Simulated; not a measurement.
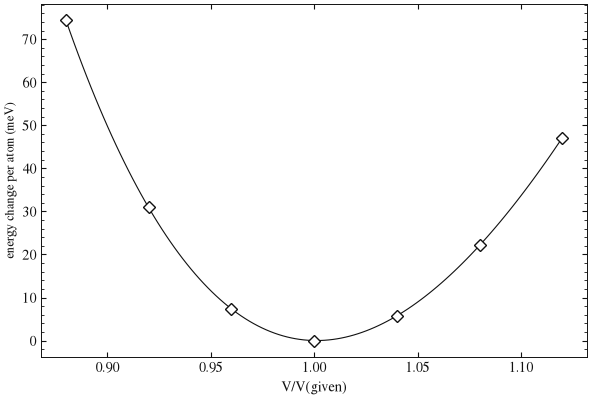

The plot gives the computed energy change per atom against V/V(given).

Calculation: plane-wave DFT, scalar-relativistic PAW made under PBE with cores redone for the functional, no dispersion; the given relaxed cell is scaled uniformly, energy at zero smearing counts from the unscaled cell, pressure at the given Fermi-Dirac smearing is positive in compression. Level: r2SCAN, no spin polarisation.

### For which of these solids was it computed?
A. Te, Fd-3m (No. 227), 45.6 Å³/atom
B. Cl, Cmce (No. 64), 28.0 Å³/atom
C. Na, Pm-3m (No. 221), 39.9 Å³/atom

A, Te: energy change per atom from 0.00 meV to 74.39 meV, V0 45.64 Å³/atom, B0 28.5 GPa. The others give: Cl, energy change per atom from 0.00 meV to 50.27 meV, V0 27.95 Å³/atom, B0 31.6 GPa; Na, energy change per atom from 0.00 meV to 12.63 meV, V0 39.74 Å³/atom, B0 6.35 GPa.

For Cl, limits of the calculation: bonds stretch with the cell, so the curve is stiffer than the relaxed crystal.

Time and hardware: 21 timed runs behind this (r2SCAN equation of state) needed 3 to 29 s of wall time each (median 15 s), on one thread of Intel Xeon Platinum 8259CL (Skylake/Cascade Lake). The hosts were shared with other jobs. The program was a development build.
